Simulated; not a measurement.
CdS: geometry relaxation (part 2 of 2)

The same run, continued: CdS (Fm-3m, 2 atoms in the cell); DFT, PBE, PAW with the program's default frozen-core files, scalar-relativistic, no spin polarisation; cutoff 420 eV, 14×14×14 k-mesh, Fermi–Dirac smearing of 0.08 eV. The structure was built on a prototype by a generator; it need not be a known phase. It belongs to a series of runs on one base structure; here: cell relaxed at zero pressure.

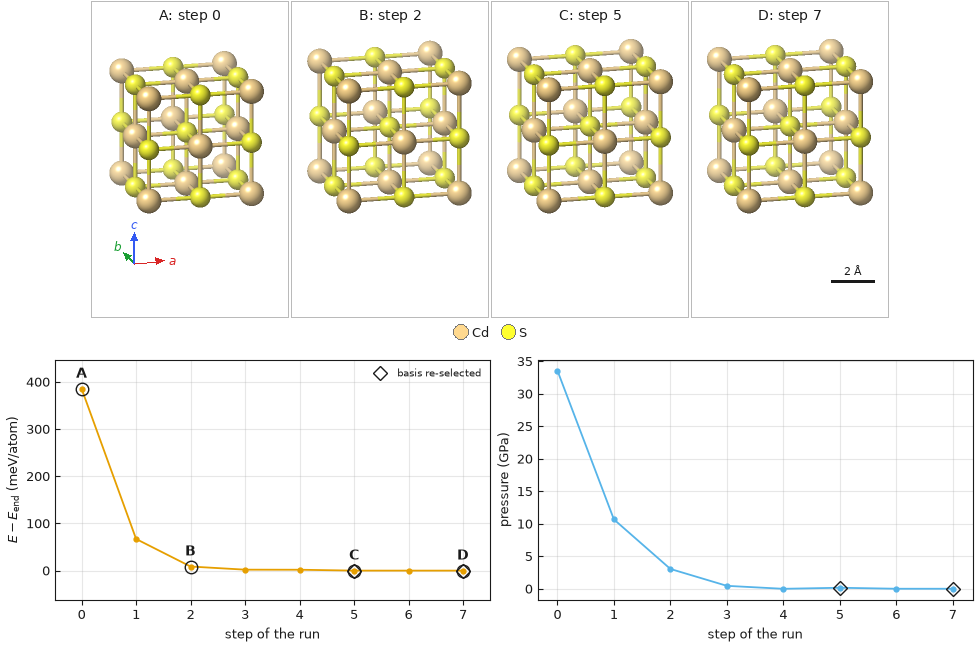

Figure 1. Frames of the relaxation (ball-and-stick view of the cell 4 times as large as that of the calculation, set on its symmetry axes, seen slightly off an axis) above the curves, on which the letters mark them (the first geometry is step 0 here and step 1 in the log).

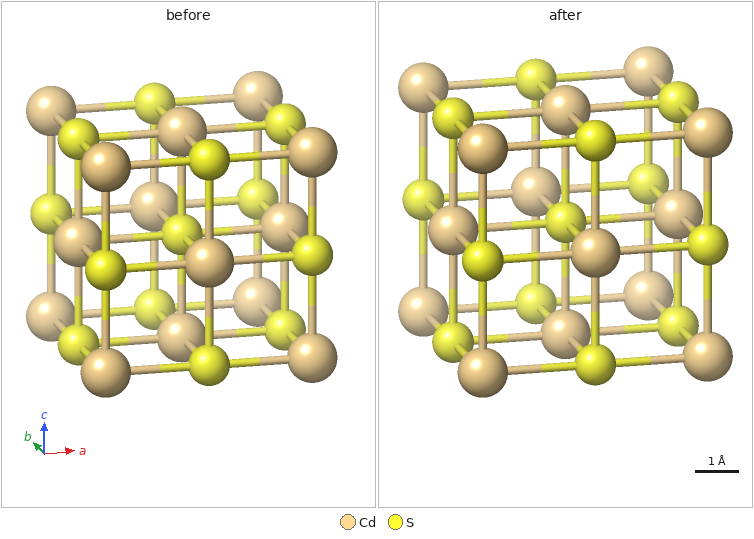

Figure 2. Before (left) and after (right) the relaxation, at one scale (ball-and-stick view of the cell 4 times as large as that of the calculation, set on its symmetry axes, seen slightly off an axis). After 5 geometry steps the energy has fallen by 385 meV per atom. All forces vanish by symmetry, so only the cell relaxes. The pressure goes from 33.57 to 0.01 GPa. The atoms keep their places relative to the cell (all moves are under 0.005 Å). The drawn cell changes as follows: a = b = c 5.046 → 5.495 Å (+8.9 %); the volume changes by +29.1 %. Distances before and after: Cd1–S2 2.523 → 2.747 Å. The space group stays Fm-3m (No. 225). The energy change given includes the shifts at the re-selections in mid-walk, which come without any move. A last SCF at the same geometry on a re-selected plane-wave basis shifts the energy by next to nothing (0.0 meV per atom). (Atoms are counted from 1 in the order of the input.)

```
basis re-selected at this cell: Δ(F+E_penalty+E_count) = -2.314e-5 eV, ΔP = -0.000 GPa vs the last step (what re-selecting the basis moved, of the pressure what is left beyond the Pulay correction that the steps carried, after the strain that the cell walked since its last selection, with what the two solves' SCF thresholds leave and, on support functions, any second-order correction that the steps lacked; it is no measure of the basis error at this ecutwfc). This SCF's stress stands 9.80e-3 GPa from its target on what of the cell is left free (relax.cell.stress_tol is 5.00e-2 GPa) and its largest allowed force component is 1.68e-29 eV/Å (relax.f_tol is 5.00e-3 eV/Å): within both
SCF converged after 4 iterations
Free energy (F): -9157.559639 eV
Harris-Foulkes:  -9157.559639 eV  (|F-HF|=1.27e-11)
Internal energy: -9157.558167 eV  (E = F + TS)
E sigma→0 (E₀):  -9157.558903 eV
Entropy (-TS):   -0.001472 eV (-0.736 meV/atom)
Fermi energy:    9.791089 eV
--- Per-component energies (eV) ---
  E_band       = -444.566920
  E_kinetic    = 611.092934
  E_local      = -3559.920377  (includes V_loc(G=0)·N_el)
  E_nonlocal   = 63.091129
  E_hartree    = 1648.285539
  E_xc         = -273.429394
  E_vxc        = -308.538918  (∫ρ·V_xc dr)
  E_paw        = -4684.679940  (= ΣΔE_a)
  E_vpaw       = -546.862927  (= ΣTr[D̂ρ^β])
  E_aug_tail   = 0.000016  (compensation charges beyond the density's cutoff)
  E_ewald      = -2961.998074
  E_smearing   = -0.001472  (= −TS)
  E_closure    = 0.000000  (closes the sum)
  Σ components = -9157.559639   (vs F -9157.559639, Δ=0.00e0)
--- Forces (eV/Å), atoms counted from 1 ---
  atom   1  Cd    -0.00000000     0.00000000    -0.00000000
  atom   2  S      0.00000000     0.00000000    -0.00000000
  max |Σ_I F_I| component: 2.52e-29 eV/Å
--- Stress (GPa, compression-positive) ---
        0.009803       0.000000      -0.000000
       -0.000000       0.009803      -0.000000
       -0.000000      -0.000000       0.009803
  P = ⅓ Tr σ = 0.0098 GPa (0.098 kbar)
--- Band table (eV; the first three rows and the last of 104) ---
  k-point 0: bands = ["-92.0764", "-53.1507", "-53.1507", "-53.1507", "-3.2260", "1.8965", "1.8965", "1.8966", "1.8966", "1.8966", "8.7462", "8.7462", "8.7462", "10.3438", "18.6535", "18.6535", "18.6535"]
  k-point 1: bands = ["-92.0764", "-53.1508", "-53.1507", "-53.1507", "-3.1827", "1.8811", "1.8811", "1.8923", "1.9061", "1.9061", "8.2439", "8.7784", "8.7784", "10.8480", "18.1131", "18.6070", "18.6070"]
  k-point 2: bands = ["-92.0764", "-53.1510", "-53.1508", "-53.1508", "-3.0570", "1.8383", "1.8383", "1.8779", "1.9330", "1.9330", "7.3820", "8.8698", "8.8698", "11.6992", "17.2392", "18.1546", "18.1546"]
  k-point 103: bands = ["-92.0763", "-53.1518", "-53.1516", "-53.1513", "-2.2132", "1.7767", "1.8597", "1.9466", "2.1578", "2.6393", "6.1224", "6.5705", "6.6940", "12.6155", "16.4482", "16.7078", "17.4895"]
--- Relaxed structure (6 steps of the walk, 6 accepted, 2 SCFs on fresh bases) ---
  F+E_penalty+E_count = -9157.55963887 eV   max|allowed force component| = 1.683e-29 eV/Å   (the final SCF, on the basis selected at the relaxed cell)
  cell:  # Å, volume = 41.4749 Å³
    - [1.4455436688720667e-33, 2.747378009501806, 2.747378009501806]
    - [2.747378009501806, -3.6297863520359814e-33, 2.747378009501806]
    - [2.747378009501806, 2.747378009501806, -6.07861960486841e-34]
  atoms:
    - { symbol: Cd, position: [6.997789127049672e-35, -4.6121791973736016e-35, -5.566423169244515e-35] }
    - { symbol: S, position: [0.49999999999999994, 0.49999999999999994, 0.49999999999999994] }
```

File rho_z.tsv:
```
# z_ang	rho[e/angstrom^3]
# format = dft-planar-average/11
# lattice	0.000000000	2.747378010	2.747378010
# lattice	2.747378010	-0.000000000	2.747378010
# lattice	2.747378010	2.747378010	-0.000000000
# sites	2
# site	48	-0.000000000	0.000000000	0.000000000
# site	16	2.747378010	2.747378010	2.747378010
0.000000	1.609821e0
0.143903	1.526735e0
0.287806	1.305291e0
0.431709	1.014400e0
0.575612	7.313355e-1
0.719515	5.118205e-1
0.863418	3.763833e-1
1.007321	3.144682e-1
1.151223	2.997428e-1
1.295126	3.060324e-1
1.439029	3.156372e-1
1.582932	3.202442e-1
1.726835	3.192378e-1
1.870738	3.167133e-1
2.014641	3.167133e-1
2.158544	3.192378e-1
2.302447	3.202442e-1
2.446350	3.156372e-1
2.590253	3.060324e-1
2.734156	2.997428e-1
2.878059	3.144682e-1
3.021962	3.763833e-1
3.165865	5.118205e-1
3.309768	7.313355e-1
3.453670	1.014400e0
3.597573	1.305291e0
3.741476	1.526735e0
```

File v_z.tsv:
```
# z_ang	v_es[eV]	v_tot[eV]
# format = dft-planar-average/11
# xc	pbe
# density_cutoff_ev	1680
# datasets	Cd=:simpson_from_first_knot:soft	S=:simpson_from_first_knot:soft
# lattice	0.000000000	2.747378010	2.747378010
# lattice	2.747378010	-0.000000000	2.747378010
# lattice	2.747378010	2.747378010	-0.000000000
# sites	2
# site	48	-0.000000000	0.000000000	0.000000000
# site	16	2.747378010	2.747378010	2.747378010
0.000000	5.349147e0	-5.601977e0
0.143903	5.469929e0	-5.431570e0
0.287806	5.804306e0	-4.961366e0
0.431709	6.287263e0	-4.287077e0
0.575612	6.844101e0	-3.523075e0
0.719515	7.408092e0	-2.765570e0
0.863418	7.872177e0	-2.135647e0
1.007321	8.052942e0	-1.838415e0
1.151223	7.842783e0	-1.996974e0
1.295126	7.320163e0	-2.547293e0
1.439029	6.724694e0	-3.279256e0
1.582932	6.297937e0	-3.927172e0
1.726835	6.077856e0	-4.358848e0
1.870738	5.990729e0	-4.567909e0
2.014641	5.990729e0	-4.567909e0
2.158544	6.077856e0	-4.358848e0
2.302447	6.297937e0	-3.927172e0
2.446350	6.724694e0	-3.279256e0
2.590253	7.320163e0	-2.547293e0
2.734156	7.842783e0	-1.996974e0
2.878059	8.052942e0	-1.838415e0
3.021962	7.872177e0	-2.135647e0
3.165865	7.408092e0	-2.765570e0
3.309768	6.844101e0	-3.523075e0
3.453670	6.287263e0	-4.287077e0
3.597573	5.804306e0	-4.961366e0
3.741476	5.469929e0	-5.431570e0
```

Trajectory as extended XYZ (Å, eV, eV/Å), 8 frames, from step=1 to step=8:
```
2
Lattice="0.0000 2.5228 2.5228 2.5228 0.0000 2.5228 2.5228 2.5228 0.0000" Properties=species:S:1:pos:R:3:forces:R:3 step=1 energy=-9156.78877 pressure_GPa=33.57
Cd    0.0000    0.0000    0.0000    0.0000   0.0000   0.0000
S     2.5228    2.5228    2.5228    0.0000   0.0000   0.0000
2
Lattice="0.0000 2.6456 2.6456 2.6456 0.0000 2.6456 2.6456 2.6456 0.0000" Properties=species:S:1:pos:R:3:forces:R:3 step=2 energy=-9157.42552 pressure_GPa=10.68
Cd    0.0000    0.0000    0.0000    0.0000   0.0000   0.0000
S     2.6456    2.6456    2.6456    0.0000   0.0000   0.0000
2
Lattice="0.0000 2.7116 2.7116 2.7116 0.0000 2.7116 2.7116 2.7116 0.0000" Properties=species:S:1:pos:R:3:forces:R:3 step=3 energy=-9157.54229 pressure_GPa=3.06
Cd    0.0000    0.0000    0.0000    0.0000   0.0000   0.0000
S     2.7116    2.7116    2.7116    0.0000   0.0000   0.0000
2
Lattice="0.0000 2.7400 2.7400 2.7400 0.0000 2.7400 2.7400 2.7400 0.0000" Properties=species:S:1:pos:R:3:forces:R:3 step=4 energy=-9157.55559 pressure_GPa=0.46
Cd    0.0000    0.0000    0.0000    0.0000   0.0000   0.0000
S     2.7400    2.7400    2.7400    0.0000   0.0000   0.0000
2
Lattice="0.0000 2.7454 2.7454 2.7454 0.0000 2.7454 2.7454 2.7454 0.0000" Properties=species:S:1:pos:R:3:forces:R:3 step=5 energy=-9157.55588 pressure_GPa=0.00
Cd    0.0000    0.0000    0.0000    0.0000   0.0000   0.0000
S     2.7454    2.7454    2.7454    0.0000   0.0000   0.0000
2
Lattice="0.0000 2.7454 2.7454 2.7454 0.0000 2.7454 2.7454 2.7454 0.0000" Properties=species:S:1:pos:R:3:forces:R:3 step=6 energy=-9157.55959 pressure_GPa=0.16
Cd    0.0000    0.0000    0.0000    0.0000   0.0000   0.0000
S     2.7454    2.7454    2.7454    0.0000   0.0000   0.0000
2
Lattice="0.0000 2.7474 2.7474 2.7474 0.0000 2.7474 2.7474 2.7474 0.0000" Properties=species:S:1:pos:R:3:forces:R:3 step=7 energy=-9157.55962 pressure_GPa=0.01
Cd    0.0000    0.0000    0.0000    0.0000   0.0000   0.0000
S     2.7474    2.7474    2.7474    0.0000   0.0000   0.0000
2
Lattice="0.0000 2.7474 2.7474 2.7474 0.0000 2.7474 2.7474 2.7474 0.0000" Properties=species:S:1:pos:R:3:forces:R:3 step=8 energy=-9157.55964 pressure_GPa=0.01
Cd    0.0000    0.0000    0.0000    0.0000   0.0000   0.0000
S     2.7474    2.7474    2.7474    0.0000   0.0000   0.0000
```

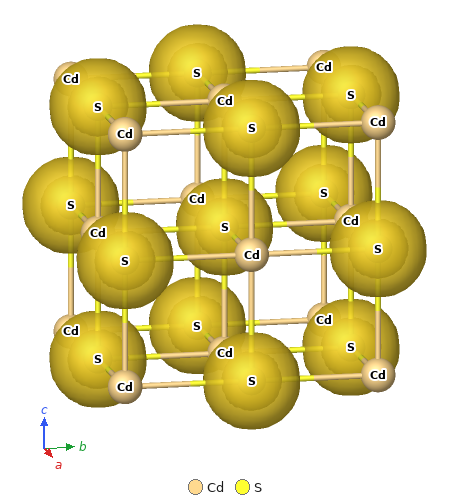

Figure 3. Isosurface of the electron localisation function at 0.8 (yellow), seen slightly off an axis. Only the valence region is drawn (cores and ρ < 0.01 e/Å³ removed). Sticks mark near contacts. The outline is the cell set on symmetry axes. Values along some short contacts: Cd–S (2.75 Å): the ELF peaks at about 0.85 in the valence shell of S, 0.8 Å from its nucleus, and drops to about 0.15 between the two atoms. In a PAW calculation such maps are meaningful between the atoms, not at the nuclei.

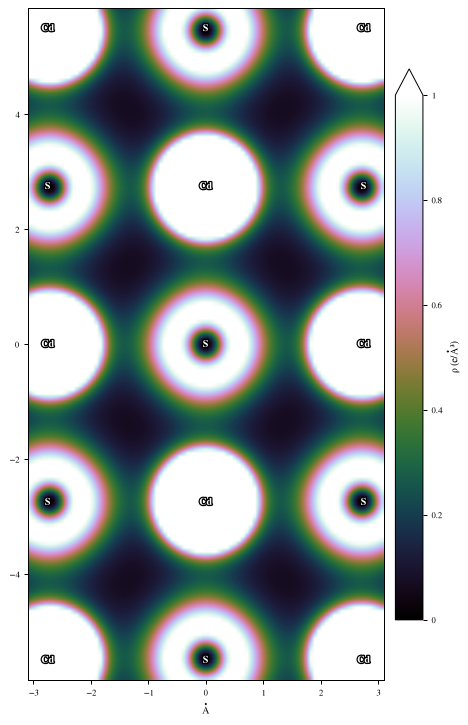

Figure 4. Valence electron density on the (010) plane of the conventional cell. Atoms in the plane: Cd and S. Cd–S (2.75 Å): the density is about 0.27 e/Å³ at the midpoint. Away from the nuclei the density in this plane falls to 0.07 e/Å³ at its lowest.

This output came from the following input.

The input:
```yaml
crystal:
  lattice:
    - [0.0, 2.5228479314, 2.5228479314]
    - [2.5228479314, 0.0, 2.5228479314]
    - [2.5228479314, 2.5228479314, 0.0]
  atoms:
    - { symbol: Cd, position: [0.0, 0.0, 0.0] }
    - { symbol: S, position: [0.5, 0.5, 0.5] }
kpoints:
  mp_grid: { grid: [14, 14, 14] }
scf:
  occupations: { method: fermi_dirac, width: 0.08 }
hamiltonian:
  xc: pbe
  pseudopotentials: { kind: paw }
output:
  forces: true
  stress: true
  write_density: true
  write_potential: true
  elf: true
  volumetric_format: npy
relax:
  f_tol: 0.005
  max_steps: 40
  cell: {}
```

Launched with:
```bash
dft run input.yaml --threads 1 --pin off --max-ram 3584MiB --backend cpu --events-out ev --progress --plain --runs-dir out
```

Key numbers:

| quantity | value |
| --- | --- |
| outcome | converged |
| space group (tolerance 0.01 Å) | Fm-3m (225) |
| electrons treated | 26 |
| free energy | −9157.5596 eV |
| Fermi energy | 9.791 eV |
| pressure | 0.01 GPa |
| final volume | 41.47 Å³ |
| largest force (length of the vector) at the end | under 0.001 eV/Å |
| final cell | a = 3.885 Å, b = 3.885 Å, c = 3.885 Å, α = 60.00°, β = 60.00°, γ = 60.00° |
| hardware | 1 thread of Intel Xeon @ 2.60GHz (Ice Lake), 24 GiB of memory available, shared host |
| wall time | 20 s |
| peak memory | 0.44 GiB |
